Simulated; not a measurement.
# Geometry relaxation, with input and output: ScHO2 (part 1 of 2)

System: ScHO2 (I-42d, 8 atoms in the cell).
Method: DFT, r2SCAN+rVV10, plane waves, PAW, no spin polarisation.

The structure was built on a prototype by a generator; it need not be a known phase. The geometry comes from this level: PBEsol.

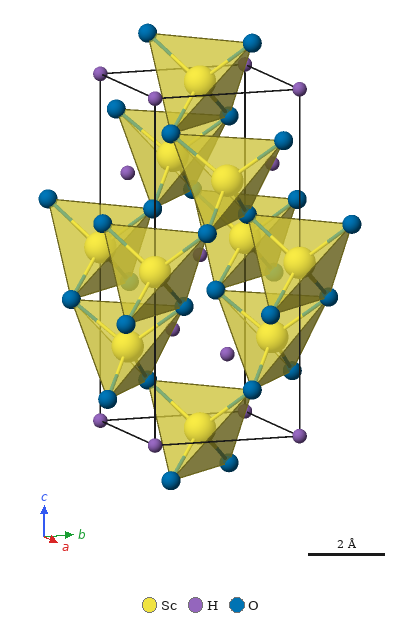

*The structure as given in the input (polyhedral view of the cell 2 times as large as that of the calculation, set on its symmetry axes, seen slightly off an axis; polyhedra are completed across the faces of the cell). An atom can appear more than once, as a periodic image.*

Input file
```yaml
crystal:
  lattice:
    - [-2.0498570577, 2.0498570577, 4.6699403468]
    - [2.0498570577, -2.0498570577, 4.6699403468]
    - [2.0498570577, 2.0498570577, -4.6699403468]
  atoms:
    - { symbol: Sc, position: [0.5, 0.5, 0.0] }
    - { symbol: Sc, position: [0.25, 0.75, 0.5] }
    - { symbol: H, position: [0.75, 0.25, 0.5] }
    - { symbol: H, position: [0.0, 0.0, 0.0] }
    - { symbol: O, position: [0.875, 0.9203757758, 0.5453757758] }
    - { symbol: O, position: [0.0796242242, 0.625, 0.9546242242] }
    - { symbol: O, position: [0.375, 0.3296242242, 0.4546242242] }
    - { symbol: O, position: [0.6703757758, 0.125, 0.0453757758] }
kpoints:
  mp_grid: { grid: [8, 8, 8] }
hamiltonian:
  xc: r2scan
  dispersion: rvv10
scf:
  occupations: { method: fermi_dirac, width: 0.03 }
relax:
  f_tol: 0.01
  cell: {}
  max_steps: 120
output:
  write_density: true
  write_potential: true
  elf: true
  volumetric_format: npy
```

Launched with:
```bash
dft run input.yaml --threads 4 --pin off --max-ram 4608MiB --backend cpu --events-out ev --progress --plain --runs-dir out
```

The program's output
```
Engine: dft, aarch64-unknown-linux-gnu
Pseudopotentials: kind: paw
Pseudopotential: Sc, paw, valence charge 11, recommended cutoff 500 eV (meta_gga), Sc.paw
Pseudopotential: H, paw, valence charge 1, recommended cutoff 500 eV (meta_gga), H.paw
Pseudopotential: O, paw, valence charge 6, recommended cutoff 500 eV (meta_gga), O.paw
Functional definition: r2SCAN+rVV10
  parameter k0 = 0.174
  parameter k1 = 0.065
  parameter a1 = 4.9479
  exchange = r2scan_x(k0 = k0, k1 = k1, a1 = a1)
  correlation = r2scan_c + rvv10(11.95, 0.0093)
Crystal: 8 atoms, lattice volume = 78.491 Å³
Basis set: ecut = 500 eV, 1993 PW (Γ), exchange–correlation on 180×180×180 points (64 copies of the dense FFT grid, shifted against one another)
Bands: 32, of which v1, the nominal top of the filled ones, is band 24 counted from 1 (23 counted from 0)
Symmetry: 8 space group operations
Space group: I-42d (ITA 122), of the structure as read, at distance tolerance 4.3e-5 Å
k-points: 59 of 512 (time reversal used)
Non-local potential: Sc, projectors of the file, l = 0: 3, l = 1: 2, l = 2: 3, l = 3: 1
Non-local potential: H, projectors of the file, l = 0: 2, l = 1: 1
Non-local potential: O, projectors of the file, l = 0: 2, l = 1: 2, l = 2: 1
PAW form: soft (Blöchl's): semilocal exchange-correlation on the pseudo side does not see the compensation charge
rVV10 density: all electrons in the spheres
PAW frozen core: Sc, regenerated for the run's functional (the file was generated under x = pbe(κ = 0.804, μ = 0.2195149727645171), c = pbe(β = 0.06672455060314922))
PAW frozen core: O, regenerated for the run's functional (the file was generated under x = pbe(κ = 0.804, μ = 0.2195149727645171), c = pbe(β = 0.06672455060314922))
PAW one-centre angular grid: Sc, 590 points (default); XC on 160 Gauss nodes
PAW one-centre angular grid: H, 302 points (default); XC on 160 Gauss nodes
PAW one-centre angular grid: O, 302 points (default); XC on 160 Gauss nodes
Initial density: superposition of atomic densities (neutral atoms: chi_scale 0, normalization atom), corrected by the library's trained network
Initial wavefunctions: pseudopotential atomic-orbital guess
Functional: x = r2scan, c = r2scan + rvv10(b = 11.95, C = 0.0093); τ floored in thin density (d = 2e-4 eV/Å³)
SCF iter   1: F=—  HF=-6589.169809 eV  |F-HF|=—  |Δ(HF+E_count)|=         —  Δρ=1.42e-2  dr2=1.79e-1  dr2_τ=2.87e-1  ethr=1.77e-3  ⟨swp⟩=4.5  Hψ=7426  notcnv=0
preconditioner: auto → none  [insulator: Δε(μ)=3.819 eV  Ē_g=17.497 eV  σ=0.030 eV  W_gap=1.00  n_scr=14 (ndim 8)  ℏωp=27.8 eV  f_vac=0.000  D(μ)=0.00/eV (n_scr^D=0)  ε∞_Penn≈3.5]
SCF iter   2: F=—  HF=-6589.292001 eV  |F-HF|=—  |Δ(HF+E_count)|=   1.22e-1  Δρ=1.27e-2  dr2=9.55e-2  dr2_τ=1.77e-2  ethr=3.74e-4  ⟨swp⟩=2.7  Hψ=4152  notcnv=0  defer=120
SCF iter   3: F=—  HF=-6589.271738 eV  |F-HF|=—  |Δ(HF+E_count)|=   2.03e-2  Δρ=3.50e-3  dr2=4.36e-3  dr2_τ=4.74e-4  ethr=1.99e-4  ⟨swp⟩=2.0  Hψ=2828  notcnv=0  defer=120
SCF iter   4: F=—  HF=-6589.276257 eV  |F-HF|=—  |Δ(HF+E_count)|=   4.52e-3  Δρ=6.72e-4  dr2=1.42e-4  dr2_τ=4.68e-5  ethr=9.08e-6  ⟨swp⟩=2.0  Hψ=2828  notcnv=0  defer=120
SCF iter   5: F=—  HF=-6589.276306 eV  |F-HF|=—  |Δ(HF+E_count)|=   4.89e-5  Δρ=1.07e-4  dr2=4.67e-6  dr2_τ=6.94e-7  ethr=2.95e-7  ⟨swp⟩=2.1  Hψ=2524  notcnv=0  defer=120
SCF iter   6: F=—  HF=-6589.276436 eV  |F-HF|=—  |Δ(HF+E_count)|=   1.30e-4  Δρ=3.59e-5  dr2=1.42e-6  dr2_τ=4.74e-8  ethr=9.74e-9  ⟨swp⟩=2.1  Hψ=2843  notcnv=0  defer=120
SCF iter   7: F=—  HF=-6589.276436 eV  |F-HF|=—  |Δ(HF+E_count)|=   2.64e-7  Δρ=1.22e-5  dr2=1.29e-7  dr2_τ=4.51e-9  ethr=2.95e-9  ⟨swp⟩=2.2  Hψ=2396  notcnv=0  defer=120
SCF iter   8: F=-6589.276436 eV  HF=-6589.276436 eV  |F-HF|=9.09e-13  |Δ(HF+E_count)|=   2.02e-8  Δρ=1.21e-6  dr2=6.24e-10  dr2_τ=1.31e-10  ethr=2.08e-10  ⟨swp⟩=7.0  Hψ=9135  notcnv=0
SCF 1 converged in 8 iterations: F = -6589.276436 eV  dr2 = 6.24e-10
  greatest PAW one-centre occupation: 0.999 electrons in one spin orbital (limit 2), on the Sc atom at site 1 (counted from 0), in its partial waves of l = 1
relax step   1: F+E_penalty+E_count = -6589.27643589 eV  Δ(F+E_penalty+E_count) = +0.000e0 eV  max|allowed force component| = 6.440e-2 eV/Å  Δτ_max = 0.0000 Å  P = +0.958 GPa  Ω = 78.491 Å³  (8 SCF iters, dr2 threshold 1.00e-7 eV, accepted)
Crystal: 8 atoms, lattice volume = 78.907 Å³
rVV10 density: all electrons in the spheres
Initial density: handed on by an earlier stage of this run
Initial wavefunctions: those handed on with the density
iter 1 solved again at ethr=1.34e-6 eV; its pass at ethr=3.10e-3 eV (dr2=6.41e-4 eV) is discarded
SCF iter   1: F=—  HF=-6589.276703 eV  |F-HF|=—  |Δ(HF+E_count)|=         —  Δρ=7.18e-4  dr2=5.69e-4  dr2_τ=1.28e-3  ethr=1.34e-6  ⟨swp⟩=2.0  Hψ=10158  notcnv=0
preconditioner: auto → none  [insulator: Δε(μ)=3.700 eV  Ē_g=17.317 eV  σ=0.030 eV  W_gap=1.00  n_scr=14 (ndim 8)  ℏωp=27.7 eV  f_vac=0.001  D(μ)=0.00/eV (n_scr^D=0)  ε∞_Penn≈3.6]
SCF iter   2: F=—  HF=-6589.277645 eV  |F-HF|=—  |Δ(HF+E_count)|=   9.42e-4  Δρ=2.30e-4  dr2=3.14e-5  dr2_τ=6.18e-6  ethr=1.18e-6  ⟨swp⟩=2.0  Hψ=3297  notcnv=0
SCF iter   3: F=—  HF=-6589.277652 eV  |F-HF|=—  |Δ(HF+E_count)|=   6.94e-6  Δρ=1.56e-4  dr2=1.26e-5  dr2_τ=2.07e-6  ethr=6.54e-8  ⟨swp⟩=2.0  Hψ=2596  notcnv=0
SCF iter   4: F=—  HF=-6589.277651 eV  |F-HF|=—  |Δ(HF+E_count)|=   8.42e-7  Δρ=6.50e-5  dr2=2.08e-6  dr2_τ=3.20e-7  ethr=2.62e-8  ⟨swp⟩=2.0  Hψ=2596  notcnv=0
SCF iter   5: F=-6589.277651 eV  HF=-6589.277651 eV  |F-HF|=5.48e-8  |Δ(HF+E_count)|=   5.21e-7  Δρ=2.65e-5  dr2=3.11e-7  dr2_τ=2.68e-8  ethr=1.67e-9  ⟨swp⟩=7.5  Hψ=9825  notcnv=0
SCF 2 converged in 5 iterations: F = -6589.277651 eV  dr2 = 3.11e-7
  greatest PAW one-centre occupation: 0.999 electrons in one spin orbital (limit 2), on the Sc atom at site 0 (counted from 0), in its partial waves of l = 1
relax step   2: F+E_penalty+E_count = -6589.27765140 eV  Δ(F+E_penalty+E_count) = -1.216e-3 eV  max|allowed force component| = 1.964e-2 eV/Å  Δτ_max = 0.0009 Å  P = +0.149 GPa  Ω = 78.907 Å³  energy of the carried Pulay correction = -2.656e-4 eV  (5 SCF iters, dr2 threshold 8.00e-7 eV, accepted)
Crystal: 8 atoms, lattice volume = 78.926 Å³
rVV10 density: all electrons in the spheres
iter 1 solved again at ethr=7.00e-8 eV; its pass at ethr=3.10e-3 eV (dr2=3.36e-5 eV) is discarded
SCF iter   1: F=—  HF=-6589.277660 eV  |F-HF|=—  |Δ(HF+E_count)|=         —  Δρ=1.78e-4  dr2=3.06e-5  dr2_τ=2.45e-4  ethr=7.00e-8  ⟨swp⟩=2.0  Hψ=9786  notcnv=0
preconditioner: auto → none  [insulator: Δε(μ)=3.701 eV  Ē_g=17.317 eV  σ=0.030 eV  W_gap=1.00  n_scr=14 (ndim 8)  ℏωp=27.7 eV  f_vac=0.000  D(μ)=0.00/eV (n_scr^D=0)  ε∞_Penn≈3.6]
SCF iter   2: F=—  HF=-6589.277709 eV  |F-HF|=—  |Δ(HF+E_count)|=   4.97e-5  Δρ=1.06e-4  dr2=7.13e-6  dr2_τ=8.60e-7  ethr=6.37e-8  ⟨swp⟩=2.0  Hψ=3122  notcnv=0
SCF iter   3: F=—  HF=-6589.277709 eV  |F-HF|=—  |Δ(HF+E_count)|=   2.42e-7  Δρ=6.31e-5  dr2=2.11e-6  dr2_τ=3.78e-7  ethr=1.49e-8  ⟨swp⟩=2.0  Hψ=2795  notcnv=0
SCF iter   4: F=—  HF=-6589.277709 eV  |F-HF|=—  |Δ(HF+E_count)|=   1.45e-8  Δρ=2.60e-5  dr2=2.81e-7  dr2_τ=3.49e-8  ethr=4.40e-9  ⟨swp⟩=2.1  Hψ=2419  notcnv=0
SCF iter   5: F=-6589.277709 eV  HF=-6589.277709 eV  |F-HF|=1.00e-8  |Δ(HF+E_count)|=   1.53e-7  Δρ=7.93e-6  dr2=2.48e-8  dr2_τ=2.80e-9  ethr=2.77e-10  ⟨swp⟩=7.0  Hψ=9458  notcnv=0
SCF 3 converged in 5 iterations: F = -6589.277709 eV  dr2 = 2.48e-8
relax step   3: F+E_penalty+E_count = -6589.27770939 eV  Δ(F+E_penalty+E_count) = -5.799e-5 eV  max|allowed force component| = 3.569e-3 eV/Å  Δτ_max = 0.0010 Å  P = +0.004 GPa  Ω = 78.926 Å³  energy of the carried Pulay correction = -2.781e-4 eV  (5 SCF iters, dr2 threshold 1.33e-7 eV, accepted)
rVV10 density: all electrons in the spheres
Initial wavefunctions: pseudopotential atomic-orbital guess (no wavefunctions were taken with the density)
iter 1 solved again at ethr=1.20e-7 eV; its pass at ethr=3.10e-3 eV (dr2=5.74e-5 eV) is discarded
SCF iter   1: F=—  HF=-6589.277873 eV  |F-HF|=—  |Δ(HF+E_count)|=         —  Δρ=2.29e-5  dr2=5.61e-8  dr2_τ=1.77e-7  ethr=1.20e-7  ⟨swp⟩=2.9  Hψ=10874  notcnv=0
preconditioner: auto → none  [insulator: Δε(μ)=3.702 eV  Ē_g=17.317 eV  σ=0.030 eV  W_gap=1.00  n_scr=14 (ndim 8)  ℏωp=27.7 eV  f_vac=0.000  D(μ)=0.00/eV (n_scr^D=0)  ε∞_Penn≈3.6]
SCF iter   2: F=—  HF=-6589.278002 eV  |F-HF|=—  |Δ(HF+E_count)|=   1.29e-4  Δρ=1.18e-5  dr2=1.57e-8  dr2_τ=2.27e-8  ethr=1.17e-10  ⟨swp⟩=2.0  Hψ=3169  notcnv=0
SCF iter   3: F=—  HF=-6589.278002 eV  |F-HF|=—  |Δ(HF+E_count)|=   3.09e-8  Δρ=5.52e-6  dr2=1.05e-8  dr2_τ=4.12e-9  ethr=3.27e-11  ⟨swp⟩=2.0  Hψ=2809  notcnv=0
SCF iter   4: F=—  HF=-6589.278002 eV  |F-HF|=—  |Δ(HF+E_count)|=   3.56e-9  Δρ=7.07e-7  dr2=2.73e-10  dr2_τ=6.78e-11  ethr=2.18e-11  ⟨swp⟩=2.0  Hψ=2669  notcnv=0
SCF iter   5: F=-6589.278002 eV  HF=-6589.278002 eV  |F-HF|=0.00e0  |Δ(HF+E_count)|=  2.55e-11  Δρ=1.37e-7  dr2=8.15e-12  dr2_τ=1.33e-12  ethr=1.00e-12  ⟨swp⟩=5.4  Hψ=7249  notcnv=0
SCF 4 converged in 5 iterations: F = -6589.278002 eV  dr2 = 8.15e-12
relax step   4: F+E_penalty+E_count = -6589.27800214 eV  Δ(F+E_penalty+E_count) = -2.927e-4 eV  max|allowed force component| = 3.559e-3 eV/Å  Δτ_max = 0.0000 Å  P = +0.002 GPa  Ω = 78.926 Å³  stress off target by 8.95e-3 GPa  SCF on the basis re-selected at this cell (its energy is not comparable with the rows above)  (5 SCF iters)
```

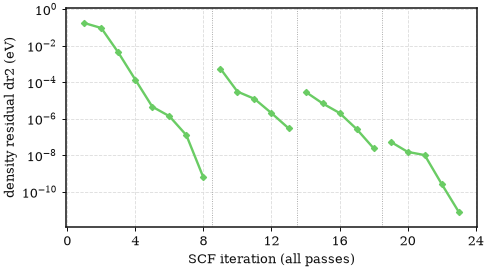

*Convergence of the self-consistent field: density residual dr2 against the SCF iteration. The dotted lines part the SCF passes of the relaxation: geometry steps, rejected trials and re-solves on a re-selected basis.*

The passes take 8, 5, 5 and 5 iterations.

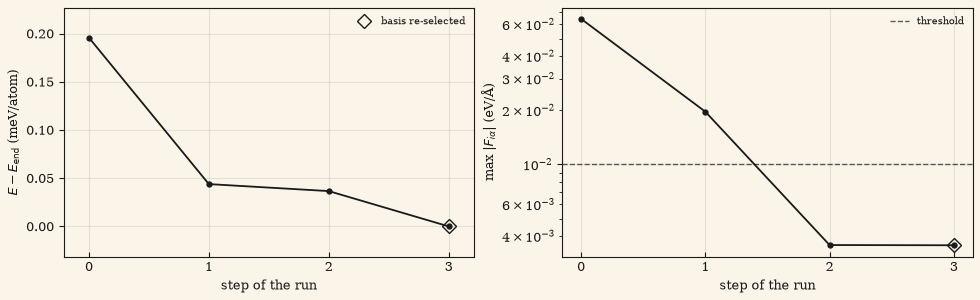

*Progress of the relaxation, step by step (the first geometry is step 0 here and step 1 in the log).*

No atom moves by more than 0.005 Å relative to the cell. Cell: a = b 4.100 → 4.102 Å (+0.1 %), c 9.340 → 9.382 Å (+0.5 %). Volume +0.6 %. The space group stays I-42d (No. 122). Over 2 geometry steps the energy falls by 0.2 meV per atom. The largest force component goes from 0.064 to 0.0036 eV/Å. The pressure goes from 0.96 to 0.00 GPa. A last SCF at the same geometry on a re-selected plane-wave basis shifts the energy by next to nothing (0.0 meV per atom).

```
basis re-selected at this cell: Δ(F+E_penalty+E_count) = -2.927e-4 eV, ΔP = -0.002 GPa vs the last step (what re-selecting the basis moved, of the pressure what is left beyond the Pulay correction that the steps carried, after the strain that the cell walked since its last selection, with what the two solves' SCF thresholds leave and, on support functions, any second-order correction that the steps lacked; it is no measure of the basis error at this ecutwfc). This SCF's stress stands 8.95e-3 GPa from its target on what of the cell is left free (relax.cell.stress_tol is 5.00e-2 GPa) and its largest allowed force component is 3.56e-3 eV/Å (relax.f_tol is 1.00e-2 eV/Å): within both
SCF converged after 5 iterations
Free energy (F): -6589.278002 eV
Harris-Foulkes:  -6589.278002 eV  (|F-HF|=0.00e0)
Internal energy: -6589.278002 eV  (E = F + TS)
E sigma→0 (E₀):  -6589.278002 eV
Fermi energy:    7.823555 eV
--- Per-component energies (eV) ---
  E_band       = -397.434847
  E_kinetic    = 1252.977635
  E_local      = -3032.297171  (includes V_loc(G=0)·N_el)
  E_nonlocal   = 349.990459
  E_hartree    = 1053.283055
  E_xc         = -511.414301
  E_vxc        = -735.034968  (∫ρ·V_xc dr)
  E_paw        = -2566.349202  (= ΣΔE_a)
  E_vpaw       = -387.999477  (= ΣTr[D̂ρ^β])
  E_aug_tail   = 0.002748  (compensation charges beyond the density's cutoff)
  E_vtau       = 48.359760  (kinetic-family band-sum trace: ∫τ·v_τ [+ j·A + Jᵃ·Aᵃ] dr)
  E_ewald      = -3134.866479
  E_core_change = -0.604747  (= ΣΔE_core)
  E_smearing   = -0.000000  (= −TS)
  E_closure    = 0.000000  (closes the sum)
  Σ components = -6589.278002   (vs F -6589.278002, Δ=0.00e0)
--- Forces (eV/Å), atoms counted from 1 ---
  atom   1  Sc    -0.00000000    -0.00000000     0.00000000
  atom   2  Sc    -0.00000000     0.00000000     0.00000000
  atom   3  H      0.00000000    -0.00000000     0.00000000
  atom   4  H     -0.00000000     0.00000000     0.00000000
  atom   5  O     -0.00355943     0.00000000     0.00000000
  atom   6  O     -0.00000000     0.00355943    -0.00000000
  atom   7  O      0.00355943     0.00000000    -0.00000000
  atom   8  O     -0.00000000    -0.00355943     0.00000000
  max |Σ_I F_I| component: 2.65e-17 eV/Å
--- Stress (GPa, compression-positive) ---
        0.007404      -0.000000       0.000000
       -0.000000       0.007404       0.000000
       -0.000000       0.000000      -0.008954
  P = ⅓ Tr σ = 0.0020 GPa (0.020 kbar)
--- Band table (eV; the first three rows and the last of 59) ---
```

Run time: the r2SCAN+rVV10 relaxation behind this (8 atoms in its input) needed 36 s (wall time) on 4 threads of Arm Neoverse V1, with a peak memory of 0.84 GiB. The host was shared, and the program was a development build.
